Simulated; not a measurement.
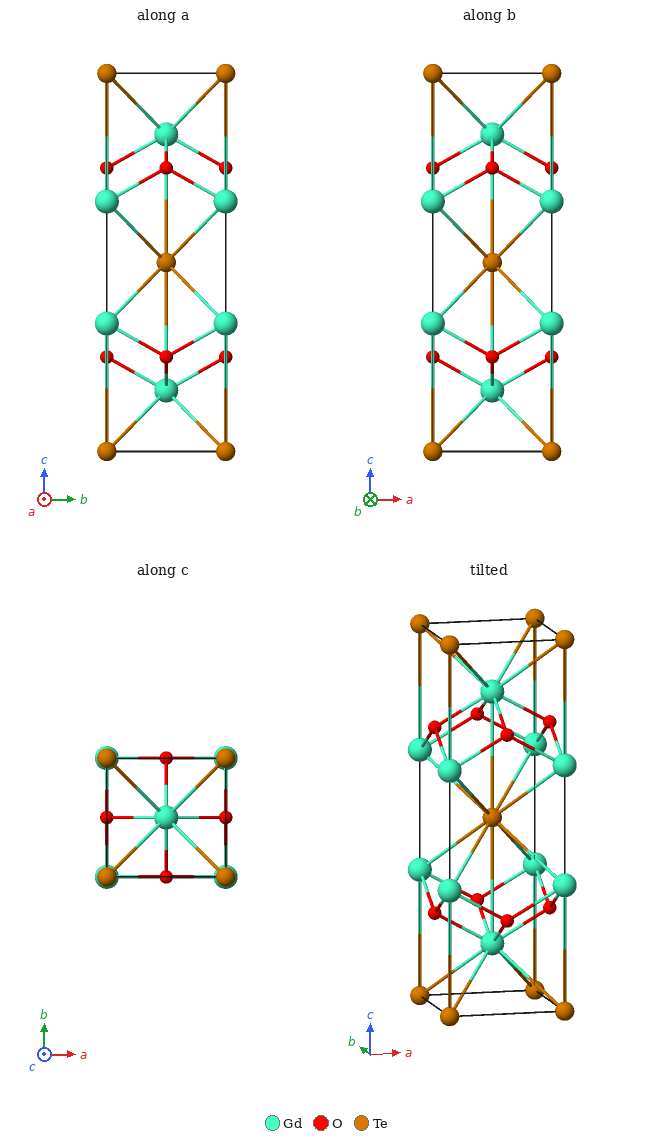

An orthographic ball-and-stick view of the structure, along the a axis, along the b axis, along the c axis and slightly off an axis. Atoms at the boundary of the conventional unit cell (the box) are drawn once for each face, edge or corner they touch.

Lattice parameters: a = 3.9825 Å, b = 3.9825 Å, c = 12.6727 Å, α = 90.000°, β = 90.000°, γ = 90.000°.

> Write down what is shown as a CIF with its space group and independent sites, with free fractional coordinates to two decimals.

```cif
data_structure
_symmetry_space_group_name_H-M 'I 4/m m m'
_symmetry_Int_Tables_number 139
_cell_length_a 3.9825
_cell_length_b 3.9825
_cell_length_c 12.6727
_cell_angle_alpha 90.000
_cell_angle_beta 90.000
_cell_angle_gamma 90.000
_cell_volume 200.99
loop_
_atom_site_label
_atom_site_type_symbol
_atom_site_symmetry_multiplicity
_atom_site_Wyckoff_symbol
_atom_site_fract_x
_atom_site_fract_y
_atom_site_fract_z
_atom_site_occupancy
Gd1 Gd 4 e 0.00 0.00 0.34 1
O1 O 4 d 0.00 0.50 0.25 1
Te1 Te 2 a 0.00 0.00 0.00 1
```

The cell started as a structure type known for this compound. The geometry comes from a coarse first relaxation with the program, DFT PBE, scalar-relativistic, plane waves, PAW.

Time and hardware: the PBE cell relaxation behind this (5 atoms in its input) took 19 s on 4 threads of AMD EPYC 9R45 (Zen 5), with a peak memory of 0.78 GiB. Command: `dft run input.yaml --threads 4 --pin off --max-ram 8192MiB --backend cpu --events-out ev --progress --plain --runs-dir out`. The host was shared with other jobs. The program was a development build.
